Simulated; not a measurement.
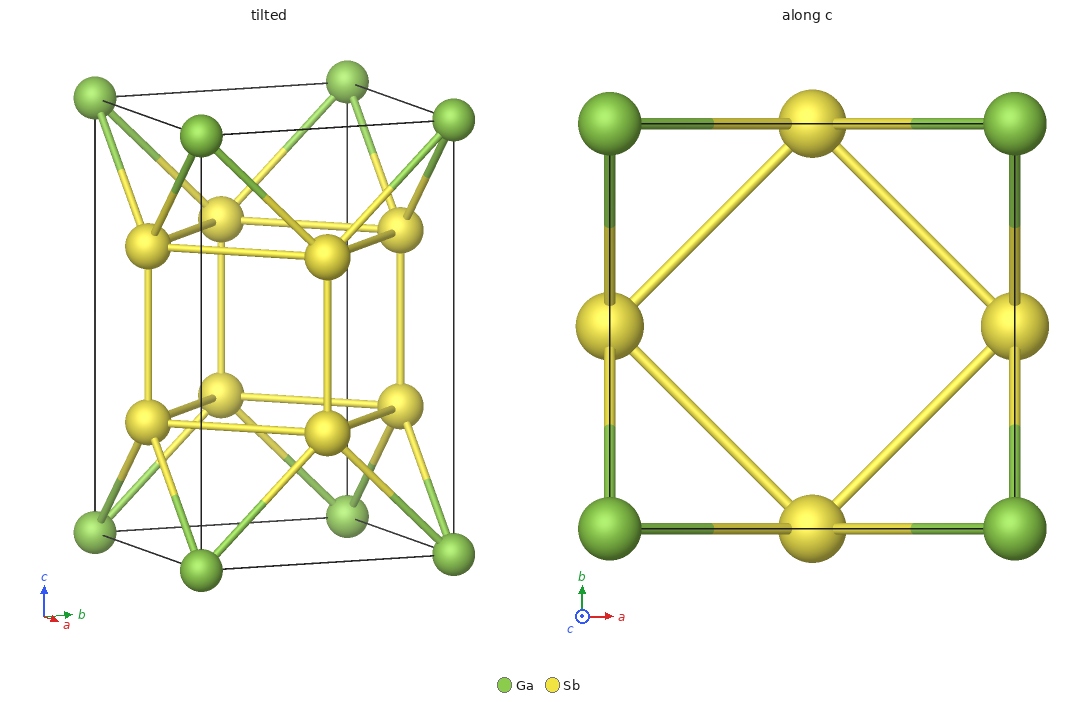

A ball-and-stick rendering, viewed slightly off an axis and along the c axis. The box is the conventional unit cell; atoms on or close to its faces, edges and corners are drawn wherever they repeat. Cell: a = 4.54 Å, b = 4.54 Å, c = 7.28 Å, α = 90.00°, β = 90.00°, γ = 90.00°.

The initial geometry was a random cell made by a generator, so it need not be a real form of the compound. Earlier steps of the study, as a rule a relaxation of our own, may have changed the cell and positions, so they can lie some per cent off the listed ones. It was run through an electronic-structure code as a DFT input.

> Explain the picture.

It has the composition GaSb4. It belongs to space group P4/mmm (No. 123) and has a primitive tetragonal lattice. One cell contains 1 Ga, 4 Sb, 5 atoms in all. The coordination, counted out to bonding distance, is Ga 8 and Sb 7.

Level of theory and settings: DFT PBE, scalar-relativistic, plane waves, PAW, a 420 eV plane-wave basis, 8×8×6 k-mesh, Gaussian smearing of 0.1 eV, no spin polarisation.

> What is the electronic character?

No gap: in this calculation bands cross the Fermi level.

> What charge does Bader's analysis assign to each element?

Ga +0.23 e; Sb -0.06 e.

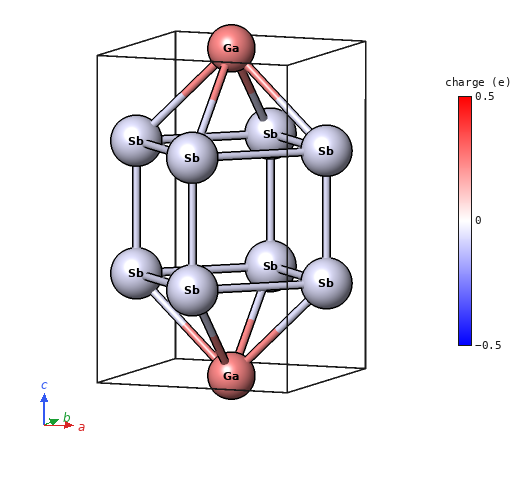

The atoms coloured by those charges. The run's cell of 5 atoms is drawn, so axes and origin can differ from the first picture.

> Has the structure come to rest?

Yes. All forces vanish to within 0.01 eV/Å. The pressure is 0.0 GPa, close to zero.

The PBE single point behind this (5 atoms in its input) took 3.1 min on one thread of Intel Xeon at 2.5 GHz (Skylake/Cascade Lake), with a peak memory of 0.82 GiB. The command was `dft run input.yaml --threads 1 --pin off --max-ram 2560MiB --backend cpu --events-out ev --progress --plain --runs-dir out`. The host was shared, and the program was a development build.
